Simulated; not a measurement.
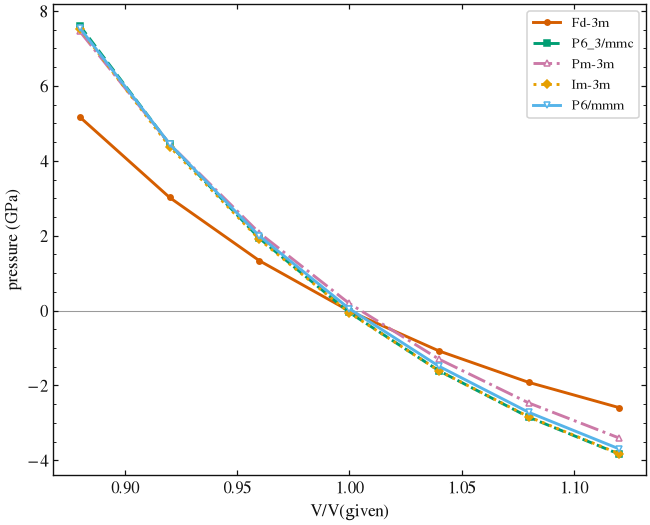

The plot gives the computed pressure against V/V(given), with one curve for each structure, for Pb.

Method: plane-wave DFT, scalar-relativistic PAW made under PBE with cores redone for the functional, no dispersion; the given relaxed cell is scaled uniformly, energy at zero smearing counts from the unscaled cell, pressure at the given Fermi-Dirac smearing is positive in compression. Level: r2SCAN, no spin polarisation.

wave cutoff 500 eV; smearing width 0.1 eV.

Settings that differ: Fd-3m: k mesh 9×9×9; P6_3/mmc: k mesh 12×12×6; Pm-3m: k mesh 11×11×11; Im-3m: k mesh 13×13×13; P6/mmm: k mesh 7×7×10; V(given) differs: Fd-3m 42.02 Å³/atom, P6_3/mmc 30.98 Å³/atom, Pm-3m 33.10 Å³/atom, Im-3m 31.04 Å³/atom, P6/mmm 31.29 Å³/atom.

For Fd-3m: how does the pressure vary with V/V(given)?

Answer. It falls from 5.17 GPa at V/V(given) 0.88 to −2.59 GPa at 1.12, and changes sign near 1.00.

For P6_3/mmc: how does the pressure vary with V/V(given)?

Answer. It falls from 7.61 GPa at V/V(given) 0.88 to −3.83 GPa at 1.12, and changes sign near 1.00.

For Pm-3m: how does the pressure vary with V/V(given)?

Answer. It falls from 7.46 GPa at V/V(given) 0.88 to −3.40 GPa at 1.12, and changes sign near 1.01.

For Im-3m: what does the pressure do across the range?

Answer. It falls from 7.53 GPa at V/V(given) 0.88 to −3.82 GPa at 1.12, and changes sign near 1.00.

For P6/mmm: how does the pressure vary with V/V(given)?

Answer. It falls from 7.55 GPa at V/V(given) 0.88 to −3.69 GPa at 1.12, and changes sign near 1.00.

Run times: 35 timed runs behind this (r2SCAN equation of state) took 3.2 to 36 s of wall time each (median 11 s), on one thread of Intel Xeon Platinum 8259CL (Skylake/Cascade Lake). Launch command: `dft run input.yaml --threads 1 --pin off --max-ram 3584MiB --backend cpu --events-out ev --progress --plain --runs-dir out`. The hosts were shared with other jobs. The program was a development build.
